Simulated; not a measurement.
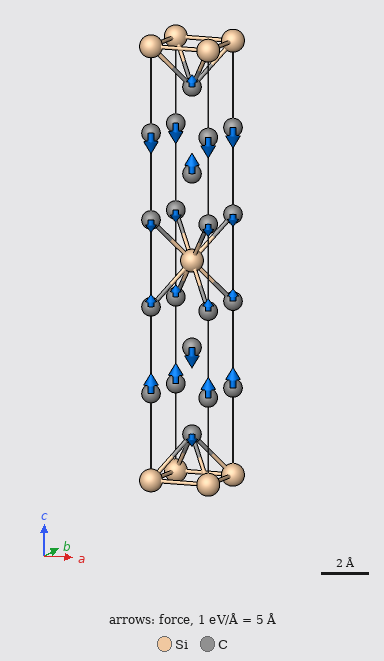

Starting geometry of crystalline SiC4 (a generated structure, set up in I4/mmm) (coarse preliminary run) with the computed forces as blue arrows. Style: ball-and-stick. Shown: the conventional cell (2 times the calculation's cell), slightly off an axis. Lengths and directions refer to the drawn axes.

These are results of DFT PBE, scalar-relativistic, plane waves, PAW, not measurements. Set-up: plane-wave cutoff 420 eV; k-point mesh 8 × 8 × 8; occupations gaussian; smearing width 0.1 eV; no spin polarisation; cell and atoms relaxed; force threshold 0.04 eV/Å; at most 70 steps.

Is this structure relaxed? If not, where do the atoms go?

It isn't relaxed: the largest force vector, on C atoms, is 0.19 eV/Å. The final displacements follow the starting forces only in part (cosine between the two patterns 0.84). The largest moves relative to the cell, 0.84 Å, are those of C atoms. Si stays in place. The drawn cell changes as follows: a = b 2.659 → 2.511 Å (−5.6 %), c 18.801 → 11.530 Å (−38.7 %); the volume changes by −45.3 %. Near-neighbour distances that change, for instance: C–C 3.760 → 1.437 Å, C–C 2.659 → 1.854 Å, C–Si 2.659 → 2.131 Å, C–C 2.659 → 2.511 Å. New near contacts form: C–C (2.66 → 1.85 Å), C–C (3.76 → 1.44 Å). The space group stays I4/mmm (No. 139). After 16 accepted moves (19 points after the start) the energy has fallen by 2497 meV per atom. Largest force component: 0.19 eV/Å at the start, 0.0036 eV/Å at the end. Pressure: −25.47 GPa at the start and 0.04 GPa at the end. The line search rejected the trial step at point 12 of the run, counted from 0. At 2 points the geometry stayed and the basis and grid were re-selected for the new cell (energy shift of 2.2 meV per atom at most each time). The run took 68 s on 1 thread of Intel(R) Xeon(R) Processor @ 2.70GHz, with other jobs on the host, peak memory 0.38 GiB.
